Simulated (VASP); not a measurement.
## Geometry relaxation of Mo₃Si (part 2 of 4)

Continued. System: Mo₃Si (P6₃/mmc, 8 atoms in the cell). Method: Kohn-Sham DFT of a periodic cell, PBE, VASP PAW PBE potentials, recommended, no spin polarisation (VASP 6.6.1); cutoff 520 eV, 4×4×4 k-mesh, Gaussian smearing of 0.15 eV. The structure was made by swapping elements on the sites of another compound; it need not be a known phase.

Geometry of the input (Å; fractional positions):
```
5.8106  0.0000  0.0000
-2.9053  5.0321  0.0000
0.0000  0.0000  4.4328
Si 0.3333  0.6667  0.2500
Si 0.6667  0.3333  0.7500
Mo 0.8341  0.6682  0.2500
Mo 0.1659  0.8341  0.7500
Mo 0.6682  0.8341  0.7500
Mo 0.3318  0.1659  0.2500
Mo 0.8341  0.1659  0.2500
Mo 0.1659  0.3318  0.7500
```

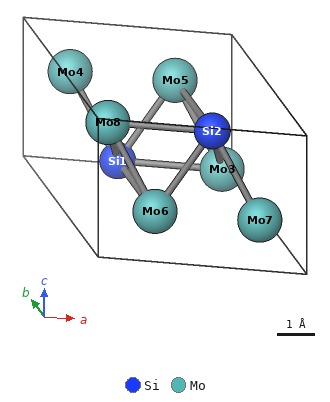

The input geometry (ball-and-stick view of the cell of the calculation, seen at an oblique angle; atoms are numbered from 1 in the order of the input).

**Parts of OUTCAR, continued**
```
   k-points           NKPTS =     12   k-points in BZ     NKDIM =     12   number of bands    NBANDS=     55
   number of dos      NEDOS =    301   number of ions     NIONS =      8
   total plane-waves  NPLWV =  28672
   dimension x,y,z NGX =    32 NGY =   32 NGZ =   28
   dimension x,y,z NGXF=    64 NGYF=   64 NGZF=   56
   ions per type =               2   6
   NGX,Y,Z   is equivalent  to a cutoff of   9.16,  9.16, 10.50 a.u.
   NGXF,Y,Z  is equivalent  to a cutoff of  18.31, 18.31, 21.00 a.u.
 SYSTEM =  unknown system
   PREC   = normal    normal or accurate (medium, high low for compatibility)
   ISTART =      0    job   : 0-new  1-cont  2-samecut
   ICHARG =      2    charge: 1-file 2-atom 10-const
   ISPIN  =      1    spin polarized calculation?
   LNONCOLLINEAR =      F non collinear calculations
   LSORBIT =      F    spin-orbit coupling
   LASPH  =      T    aspherical Exc in radial PAW
   ENCUT  =  520.0 eV  38.22 Ry    6.18 a.u.  10.80 10.80  8.24*2*pi/ulx,y,z
   NELM   =     60;   NELMIN=  2; NELMDL= -5     # of ELM steps
   EDIFF  = 0.1E-03   stopping-criterion for ELM
   LREAL  =      F    real-space projection
   EDIFFG = -.8E-01   stopping-criterion for IOM
   NSW    =     24    number of steps for IOM
   IBRION =      2    ionic relax: 0-MD 1-quasi-New 2-CG
   NFREE  =      1    steps in history (QN), initial steepest desc. (CG)
   ISIF   =      3    stress and relaxation
   ISYM   =      2    0-nonsym 1-usesym 2-fastsym
   POTIM  = 0.5000    time-step for ionic-motion
   TEBEG  =    0.0;   TEEND  =   0.0 temperature during run
   PSTRESS=    0.0 pullay stress
   NELECT =      92.0000    total number of electrons
   NUPDOWN=      -1.0000    fix difference up-down
   EMIN   =  10.00;   EMAX   =-10.00  energy-range for DOS
   EFERMI =   0.00;   METHOD = LEGACY
   ISMEAR =     0;   SIGMA  =   0.15  broadening in eV -4-tet -1-fermi 0-gaus
   EFERMI_NEDOS =   21; number of points for ismear=-14 and -15
   IALGO  =     68    algorithm
   IMIX   =      4    mixing-type and parameters
     AMIX     =   0.40;   BMIX     =  1.00
     AMIX_MAG =   1.60;   BMIX_MAG =  1.00
  volume/ion in A,a.u.               =      16.20       109.33
  Fermi-wavevector in a.u.,A,eV,Ry     =   1.460339  2.759641 29.015662  2.132591
  Thomas-Fermi vector in A             =   2.576800
   LORBIT       =      0    0 simple, 1 ext, 2 COOP (PROOUT), +10 PAW based schemes
   GGA     = PE    functional components
   LHFCALC =     F    Hartree Fock is set to
   AEXX    =    0.0000 exact exchange contribution
   IVDW    =     0    specifies the selected vdW correction
   LEPSILON=     F    determine dielectric tensor
   LRPA    =     F    only Hartree local field effects (RPA)
 conjugate gradient relaxation of ions
 non-spin polarized calculation
 RMM-DIIS sequential band-by-band and
 Gauss-broadening in eV      SIGMA  =   0.15
  energy-cutoff  :      520.00
  volume of cell :      129.61
 maximum number of plane-waves:      3514
   NGX = 21   NGY = 21   NGZ = 17

--------------------------------------- Ionic step        1  -------------------------------------------

 number of electron      92.0000003 magnetization

 Free energy of the ion-electron system (eV)
  ---------------------------------------------------
  ext. energy  EPLUGINS =         0.00000000
  ---------------------------------------------------
  free energy    TOTEN  =       -75.96584069 eV

  energy without entropy =      -75.87229800  energy(sigma->0) =      -75.91906935

------------------------ aborting loop because EDIFF is reached ----------------------------------------

  FORCE on cell =-STRESS in cart. coord.  units (eV):
  Direction    XX          YY          ZZ          XY          YZ          ZX
  --------------------------------------------------------------------------------------
  -------------------------------------------------------------------------------------
  Total      -15.9853644    -15.9853644     -0.7002550      0.0000000      0.0000000      0.0000000
  in kB     -197.5978283   -197.5978289     -8.6559718      0.0000002      0.0000000      0.0000000
  external PRESSURE =    -134.6172097 kB  Pullay stress =       0.0000000 kB

 VOLUME and BASIS-vectors are now :
 -----------------------------------------------------------------------------
  energy-cutoff  :      520.00
  volume of cell :      129.61
      direct lattice vectors                 reciprocal lattice vectors
     5.810592830  0.000000000  0.000000000     0.172099479  0.099361681  0.000000000
    -2.905296420  5.032121010  0.000000000     0.000000000  0.198723361  0.000000000
     0.000000000  0.000000000  4.432813250     0.000000000  0.000000000  0.225590374

 POSITION                                       TOTAL-FORCE (eV/Angst)
 -----------------------------------------------------------------------------------
     -0.00000      3.35475      1.10820        -0.000000      0.000000      0.000000
      2.90530      1.67737      3.32461        -0.000000     -0.000000      0.000000
      2.90530      3.36250      1.10820        -0.000000      0.289446      0.000000
     -1.45936      4.19731      3.32461        -0.250668      0.144723     -0.000000
      1.45936      4.19731      3.32461         0.250668      0.144723      0.000000
      1.44593      0.83481      1.10820        -0.250668     -0.144723     -0.000000
      4.36466      0.83481      1.10820         0.250668     -0.144723     -0.000000
     -0.00000      1.66962      3.32461         0.000000     -0.289446      0.000000
 -----------------------------------------------------------------------------------
    total drift:                               -0.000051      0.000029      0.000000

  FREE ENERGIE OF THE ION-ELECTRON SYSTEM (eV)
  ---------------------------------------------------
  free  energy   TOTEN  =       -75.9658406936 eV

  energy  without entropy=      -75.8722980032  energy(sigma->0) =      -75.91906935

--------------------------------------- Ionic step        2  -------------------------------------------

 number of electron      91.9999961 magnetization

------------------------ aborting loop because EDIFF is reached ----------------------------------------

  FORCE on cell =-STRESS in cart. coord.  units (eV):
  Direction    XX          YY          ZZ          XY          YZ          ZX
  --------------------------------------------------------------------------------------
  -------------------------------------------------------------------------------------
  Total       25.9814607     25.9814608     30.1651870     -0.0000000      0.0000000      0.0000000
  in kB      395.0078443    395.0078453    458.6149190     -0.0000003      0.0000000      0.0000000
  external PRESSURE =     416.2102028 kB  Pullay stress =       0.0000000 kB

 VOLUME and BASIS-vectors are now :
 -----------------------------------------------------------------------------
  energy-cutoff  :      520.00
  volume of cell :      105.38
      direct lattice vectors                 reciprocal lattice vectors
     5.250468819  0.000000001  0.000000000     0.190459183  0.109961660 -0.000000000
    -2.625234414  4.547039385  0.000000000    -0.000000000  0.219923320 -0.000000000
     0.000000000  0.000000000  4.414094500     0.000000000 -0.000000000  0.226547030

 POSITION                                       TOTAL-FORCE (eV/Angst)
 -----------------------------------------------------------------------------------
     -0.00000      3.03136      1.10352         0.000000      0.000000     -0.000000
      2.62523      1.51568      3.31057         0.000000      0.000000     -0.000000
      2.62523      3.05098      1.10352         0.000000     -0.929695     -0.000000
     -1.32961      3.79901      3.31057         0.805139     -0.464847     -0.000000
      1.32961      3.79901      3.31057        -0.805139     -0.464847     -0.000000
      1.29562      0.74803      1.10352         0.805139      0.464847      0.000000
      3.95485      0.74803      1.10352        -0.805139      0.464847      0.000000
     -0.00000      1.49606      3.31057        -0.000000      0.929695      0.000000
 -----------------------------------------------------------------------------------
    total drift:                               -0.000045      0.000026      0.000000

  FREE ENERGIE OF THE ION-ELECTRON SYSTEM (eV)
  ---------------------------------------------------
  free  energy   TOTEN  =       -75.3748733832 eV

  energy  without entropy=      -75.3256070539  energy(sigma->0) =      -75.35024022

--------------------------------------- Ionic step        3  -------------------------------------------

 number of electron      91.9999975 magnetization

------------------------ aborting loop because EDIFF is reached ----------------------------------------

  FORCE on cell =-STRESS in cart. coord.  units (eV):
  Direction    XX          YY          ZZ          XY          YZ          ZX
  --------------------------------------------------------------------------------------
  -------------------------------------------------------------------------------------
  Total       -1.0232935     -1.0232935     12.5148049      0.0000000      0.0000000      0.0000000
  in kB      -13.8659678    -13.8659679    169.5797829      0.0000000      0.0000000      0.0000000
  external PRESSURE =      47.2826157 kB  Pullay stress =       0.0000000 kB

 VOLUME and BASIS-vectors are now :
 -----------------------------------------------------------------------------
  energy-cutoff  :      520.00
  volume of cell :      118.24
      direct lattice vectors                 reciprocal lattice vectors
     5.555125612  0.000000000  0.000000000     0.180013931  0.103931092 -0.000000000
    -2.777562811  4.810879909  0.000000000    -0.000000000  0.207862183 -0.000000000
     0.000000000  0.000000000  4.424275807     0.000000000 -0.000000000  0.226025692

 POSITION                                       TOTAL-FORCE (eV/Angst)
 -----------------------------------------------------------------------------------
     -0.00000      3.20725      1.10607         0.000000      0.000000     -0.000000
      2.77756      1.60363      3.31821         0.000000      0.000000     -0.000000
      2.77756      3.21998      1.10607         0.000000     -0.088808     -0.000000
     -1.39980      4.01543      3.31821         0.076910     -0.044404     -0.000000
      1.39980      4.01543      3.31821        -0.076910     -0.044404     -0.000000
      1.37776      0.79545      1.10607         0.076910      0.044404      0.000000
      4.17737      0.79545      1.10607        -0.076910      0.044404      0.000000
     -0.00000      1.59090      3.31821        -0.000000      0.088808      0.000000
 -----------------------------------------------------------------------------------
    total drift:                               -0.000048      0.000028      0.000001

  FREE ENERGIE OF THE ION-ELECTRON SYSTEM (eV)
  ---------------------------------------------------
  free  energy   TOTEN  =       -76.7650337326 eV

  energy  without entropy=      -76.7101305280  energy(sigma->0) =      -76.73758213

[... ionic steps 4 to 8 ...]

--------------------------------------- Ionic step        9  -------------------------------------------

 number of electron      92.0000009 magnetization

------------------------ aborting loop because EDIFF is reached ----------------------------------------

  FORCE on cell =-STRESS in cart. coord.  units (eV):
  Direction    XX          YY          ZZ          XY          YZ          ZX
  --------------------------------------------------------------------------------------
  -------------------------------------------------------------------------------------
  Total       -1.8601753     -1.8601753     -1.1868193      0.0000000     -0.0000000      0.0000000
  in kB      -24.5588215    -24.5588216    -15.6688902      0.0000000     -0.0000000      0.0000000
  external PRESSURE =     -21.5955111 kB  Pullay stress =       0.0000000 kB

 VOLUME and BASIS-vectors are now :
 -----------------------------------------------------------------------------
  energy-cutoff  :      520.00
  volume of cell :      121.35
      direct lattice vectors                 reciprocal lattice vectors
     5.464389838  0.000000000 -0.000000000     0.183003049  0.105656859  0.000000000
    -2.732194924  4.732300423  0.000000000    -0.000000000  0.211313719  0.000000000
     0.000000000 -0.000000000  4.692917828     0.000000000 -0.000000000  0.213087047

 POSITION                                       TOTAL-FORCE (eV/Angst)
 -----------------------------------------------------------------------------------
     -0.00000      3.15487      1.17323         0.000000     -0.000000     -0.000000
      2.73219      1.57743      3.51969        -0.000000     -0.000000     -0.000000
      2.73219      3.16033      1.17323         0.000000     -0.020135     -0.000000
     -1.37083      3.94632      3.51969         0.017437     -0.010067     -0.000000
      1.37083      3.94632      3.51969        -0.017437     -0.010067      0.000000
      1.36137      0.78598      1.17323         0.017437      0.010067     -0.000000
      4.10302      0.78598      1.17323        -0.017437      0.010067      0.000000
     -0.00000      1.57197      3.51969        -0.000000      0.020135      0.000000
 -----------------------------------------------------------------------------------
    total drift:                               -0.000049      0.000028      0.000001

  FREE ENERGIE OF THE ION-ELECTRON SYSTEM (eV)
  ---------------------------------------------------
  free  energy   TOTEN  =       -77.1337030473 eV

  energy  without entropy=      -77.0796737210  energy(sigma->0) =      -77.10668838

--------------------------------------- Ionic step       10  -------------------------------------------

 number of electron      92.0000017 magnetization

------------------------ aborting loop because EDIFF is reached ----------------------------------------

  FORCE on cell =-STRESS in cart. coord.  units (eV):
  Direction    XX          YY          ZZ          XY          YZ          ZX
  --------------------------------------------------------------------------------------
  -------------------------------------------------------------------------------------
  Total       -0.3501529     -0.3501529     -0.0450443      0.0000000      0.0000000     -0.0000000
  in kB       -4.6602772     -4.6602773     -0.5995069      0.0000000      0.0000000     -0.0000000
  external PRESSURE =      -3.3066871 kB  Pullay stress =       0.0000000 kB

 VOLUME and BASIS-vectors are now :
 -----------------------------------------------------------------------------
  energy-cutoff  :      520.00
  volume of cell :      120.38
      direct lattice vectors                 reciprocal lattice vectors
     5.447460863  0.000000000 -0.000000000     0.183571764  0.105985207  0.000000000
    -2.723730436  4.717639500  0.000000000    -0.000000000  0.211970414  0.000000000
     0.000000000 -0.000000000  4.684223999     0.000000000 -0.000000000  0.213482532

 POSITION                                       TOTAL-FORCE (eV/Angst)
 -----------------------------------------------------------------------------------
     -0.00000      3.14509      1.17106        -0.000000      0.000000     -0.000000
      2.72373      1.57255      3.51317         0.000000     -0.000000     -0.000000
      2.72373      3.15319      1.17106         0.000000     -0.100087     -0.000000
     -1.36888      3.93542      3.51317         0.086678     -0.050043     -0.000000
      1.36888      3.93542      3.51317        -0.086678     -0.050043      0.000000
      1.35485      0.78222      1.17106         0.086678      0.050043     -0.000000
      4.09261      0.78222      1.17106        -0.086678      0.050043      0.000000
     -0.00000      1.56445      3.51317        -0.000000      0.100087      0.000000
 -----------------------------------------------------------------------------------
    total drift:                               -0.000049      0.000028      0.000001

  FREE ENERGIE OF THE ION-ELECTRON SYSTEM (eV)
  ---------------------------------------------------
  free  energy   TOTEN  =       -77.1417654061 eV

  energy  without entropy=      -77.0887008222  energy(sigma->0) =      -77.11523311
```

The PBE cell relaxation behind this (8 atoms in its input) took 4 min of wall time on one MPI rank of Intel Xeon 6975P-C (Granite Rapids). Launch command: `mpirun -np 1 vasp_std > vasp.out`. The host was shared, so the time is rough.
